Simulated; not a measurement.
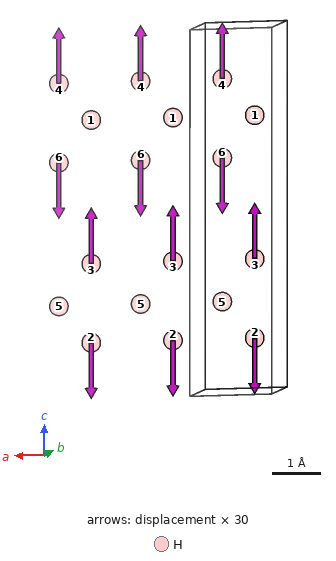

A relaxation of solid H (a generated structure, set up in P6_3/mmc). The starting structure is drawn; purple arrows show the displacements (the part carried along by the change of the cell is left out), magnified 30 times.

A ball-and-stick model of the cell of the calculation, repeated 3 × 1 × 1 with one cell outlined, seen from a free direction.

These are results of DFT PBE, scalar-relativistic, plane waves, PAW, not measurements. Settings: plane-wave cutoff 420 eV; k-point mesh 24 × 24 × 6; occupations gaussian; smearing width 0.1 eV; no spin polarisation; cell and atoms relaxed; force threshold 0.01 eV/Å; at most 80 steps.

Q: Describe the change and its energy.

A: The largest moves relative to the cell, 0.040 Å, are those of H2, H3, H4 and H6. H3 goes along +c. Cell: a = b 1.829 → 1.846 Å (+0.9 %), c 7.744 → 7.285 Å (−5.9 %). Volume −4.1 %. The space group stays P6_3/mmc (No. 194). Over 9 accepted moves (12 points after the start) the energy falls by 12.4 meV per cell of the calculation. The largest force component goes from 0.15 to under 0.0001 eV/Å. Pressure: 0.53 GPa at the start and −0.01 GPa at the end. The line search rejected the trial step at point 1 of the run, counted from 0. The SCF was repeated twice at an unchanged geometry on a basis and grid sized afresh for the cell, which shifted the energy by 2.1 meV per cell of the calculation at most. The run took 77 s on 1 thread of Intel(R) Xeon(R) Processor @ 2.50GHz (Skylake/Cascade Lake), on a shared host, peak memory 0.36 GiB.

Limits of the set-up: without a dispersion correction the spacing of layers or molecules that only dispersion holds together is unreliable.
